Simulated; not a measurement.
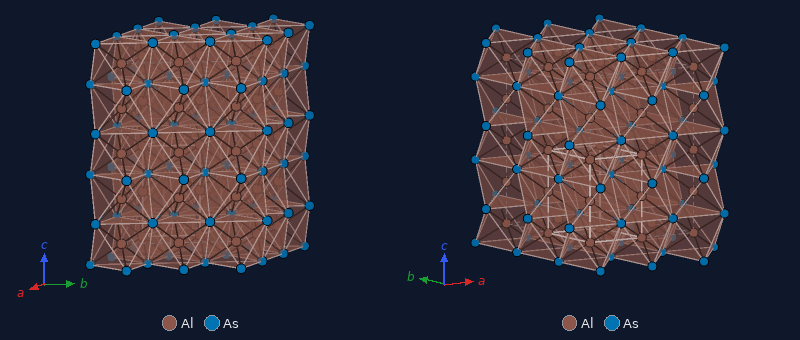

Polyhedra are drawn about Al (bonds: Al–As below 3 Å); other atoms are plain spheres. Two views of the same piece.

AlAs (space group P6_3/mmc, No. 194). Coordinates: the input geometry of an electronic-structure calculation (not necessarily at equilibrium); the starting structure was generated, so it need not be a known form of this composition.

Sharing among the drawn polyhedra:

```tsv
site	polyhedron	corner-sharing neighbours	edge-sharing	face-sharing	bond (Å)
Al	AlAs6 octahedron	12	6	2	2.62
```

They form a three-dimensional framework of corner-, edge- and face-sharing octahedra.

The HSE06 single point behind this (4 atoms in its input) took 12 s on 4 threads of Arm Neoverse V1. The host was shared with other jobs. The program was a development build.
